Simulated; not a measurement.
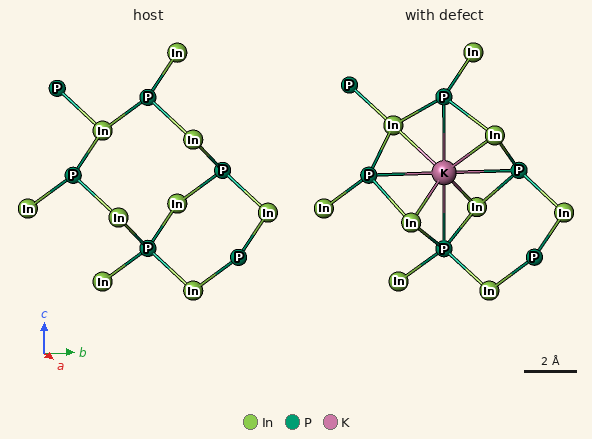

Left: perfect InP. Right: the same region with one point defect, after relaxing the atoms in a supercell of 64 sites. Style: ball-and-stick. Shown: the atoms within 5.4 Å of one point, in a slice 4.2 Å thick across the line of sight, slightly off an axis.

Level of theory: DFT, PBEsol, PAW, plane waves. (plane-wave cutoff 420 eV; k-point mesh 1 × 1 × 1; mesh shifted by (0.25, 0.25, 0.25); no spin polarisation) Fermi-Dirac smearing of 0.01 eV. A uniform background neutralises the charged cell. The axes drawn are those of the host's conventional cell.

### Which defect is it?

An extra potassium atom is put between the host's atoms (an interstitial).

The charge state of the cell is +1.

### What does the relaxation do around it?

The K atom starts with 4 In at 2.54 to 2.55 Å, 6 P at 2.94 Å around its place and ends with 4 In at 2.85 Å, 6 P at 2.95 to 2.96 Å. Of the host's atoms, an indium atom moves furthest from its site, by 0.32 Å.

Limits of the set-up: the cell is charged, on a uniform background, and energies carry no finite-size correction.

Timing: the PBEsol relaxation behind this (65 atoms in its input) took 5.9 s (wall time) on one NVIDIA GB200 GPU, with 8 threads of Arm Neoverse V2. The machine was shared, so the time is rough. The program was a development build.
